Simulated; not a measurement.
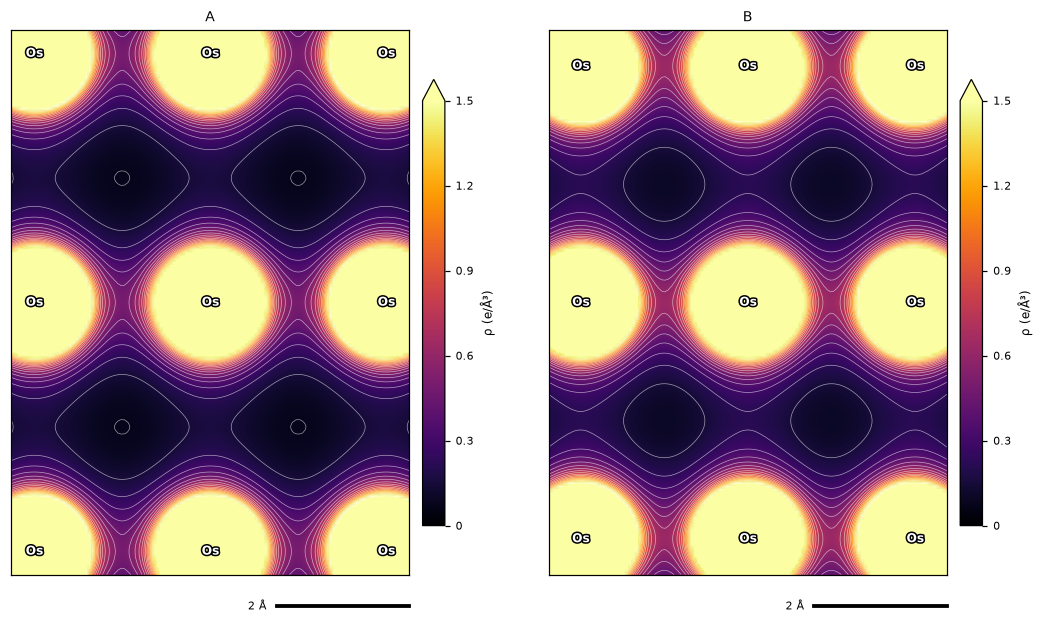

Os. The valence charge density (pseudo) of two cells that differ in size, on the (101) plane of each (indices in the axes of the calculation cell), at one length scale and on one colour scale: A has 18.7 Å³ an atom and B 16.1.

Computed with DFT, PBE, plane waves (420 eV) with PAW, scalar-relativistic.

In a PAW calculation such maps are meaningful between the atoms, not at the nuclei.

**What changes from the larger cell to the smaller?**

From the larger cell to the smaller, the shortest Os–Os contact goes from 2.66 to 2.52 Å, and the density at its midpoint from 0.49 to 0.62 e/Å³; the pressure goes from −23 to 13 GPa.

Timing: of two timed runs behind this (PBE equation of state), the shorter took 3.5 s of wall time and the longer 3.6 s, on one thread of Intel Xeon Platinum 8259CL (Skylake/Cascade Lake). Shared hosts; development build.
